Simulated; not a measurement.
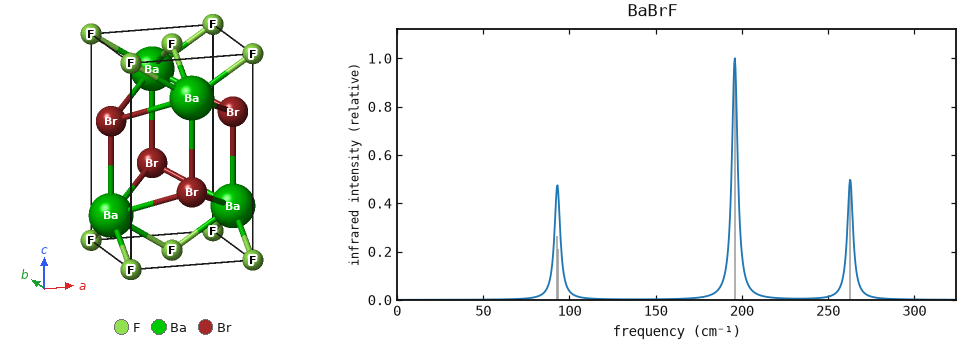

The plot gives the computed infrared spectrum of the zone-centre phonons for BaBrF, space group P4/nmm (No. 129) (cell built by us, not taken from a database). Lines are broadened by Lorentzians of 4 cm⁻¹ full width; the spectrum is scaled to its strongest line. These are zero-field (TO) frequencies; inactive modes don't show. The conventional cell is drawn beside the plot.

Structure:
```cif
data_structure
_symmetry_space_group_name_H-M 'P 1'
_symmetry_Int_Tables_number 1
_cell_length_a 4.4560
_cell_length_b 4.4560
_cell_length_c 7.3892
_cell_angle_alpha 90.000
_cell_angle_beta 90.000
_cell_angle_gamma 90.000
_cell_volume 146.72
loop_
_atom_site_label
_atom_site_type_symbol
_atom_site_fract_x
_atom_site_fract_y
_atom_site_fract_z
_atom_site_occupancy
F1 F 0.50000 0.50000 0.00000 1
F2 F 0.00000 0.00000 0.00000 1
Ba1 Ba 0.50000 0.00000 0.80808 1
Ba2 Ba 0.00000 0.50000 0.19192 1
Br1 Br 0.50000 0.00000 0.35195 1
Br2 Br 0.00000 0.50000 0.64805 1
```

Calculation: perturbation theory at the zone centre of a relaxed insulator, optical modes (intensities summed over a level), dielectric tensors and Born charges, a negative frequency is imaginary, spin-unpolarised plane waves. Level: PBEsol.

periodic directions 3; potentials PAW; wave cutoff 420 eV; k mesh 6×6×4.

### Which are the strongest infrared lines?

The strongest infrared line is at 195.9 cm⁻¹, followed by 262.8 (50 % of it), 92.9 (27 % of it) and 93.1 (21 % of it).

The PBEsol phonon run behind this took 82 s of wall time on 4 threads of Arm Neoverse V1, with a peak memory of 1.4 GiB. Command: `dft run input.yaml --threads 4 --pin off --max-ram 7372MiB --backend cpu --events-out ev --progress --plain --runs-dir out`. The host was shared with other jobs. The program was a development build.
